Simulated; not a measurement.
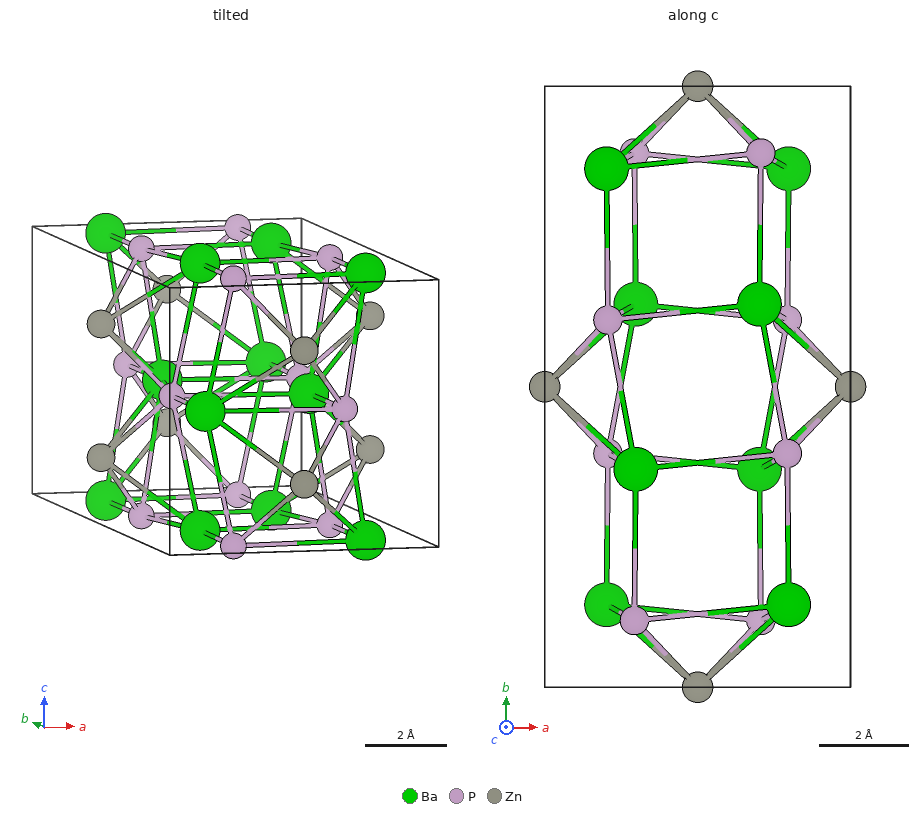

This ball-and-stick model is shown slightly off an axis and along the c axis. Atoms at the boundary of the conventional unit cell (the box) are drawn once for each face, edge or corner they touch. Cell: a = 6.90 Å, b = 13.55 Å, c = 6.67 Å, α = 90.00°, β = 90.00°, γ = 90.00°.

The picture shows a generated cell, made by putting these elements into a known structure type (the compound may or may not exist in this form); the geometry isn't optimised. It was the input of a calculation with the program.

> What is this?

The stoichiometry is Ba$_{2}$ZnP$_{2}$. The symmetry is that of Ibam (No. 72), on a body-centred orthorhombic lattice. Atoms per cell: 20 (8 Ba, 4 Zn, 8 P). Each Ba atom is coordinated by six P and two Zn (about 3.4 to 3.5 Å to P, 3.2 Å to Zn). P is surrounded by six Ba and two Zn (about 3.4 to 3.5 Å to Ba, 2.7 Å to Zn). Each Zn atom is coordinated by four Ba and four P in a distorted cubic arrangement (about 3.2 Å to Ba, 2.7 Å to P). With all bonds counted the structure is a three-dimensional framework. Leaving out the bonds to Ba, what remains is ZnP2 chains along [001].

Electronic-structure method: unnamed code, DFT, PAW plane waves, r2SCAN. Parameters: E_cut = 500 eV, k-points about 0.26 Å⁻¹ apart, Gaussian smearing of 0.064 eV, no spin polarisation.

> What is the band gap, if any?

A semiconductor at this level, with a gap of 1.03 eV on the k-mesh.

> List the Bader charges.

Ba +1.36 e; Zn +0.42 e; P -1.57 e.

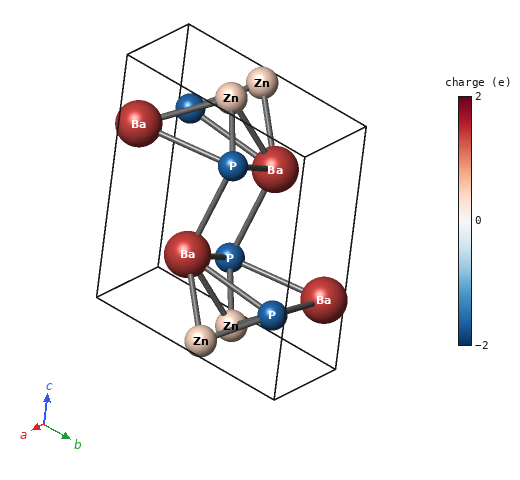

The atoms coloured by those charges. The run's cell of 10 atoms is drawn in a reduced setting, so axes and origin can differ from the first picture.

> Is this an equilibrium geometry for the method given?

No. The largest force is 0.85 eV/Å, on P. The pressure is -3.5 GPa, so the cell would contract.

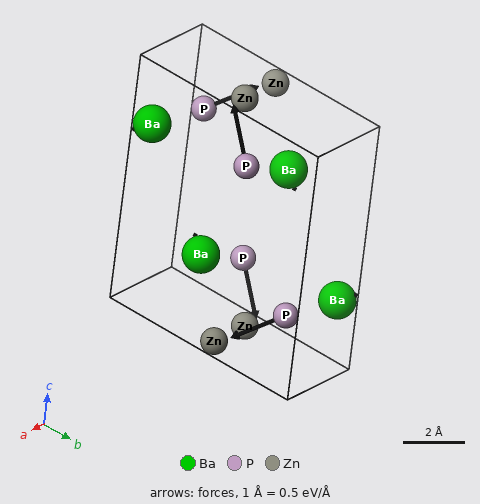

The forces as arrows. The run's cell of 10 atoms is drawn in a reduced setting, so axes and origin can differ from the first picture.

Time and hardware: the run behind this (10 atoms in its input) took 4.3 min (wall time) on one thread (processor not recorded). The program was a development build.
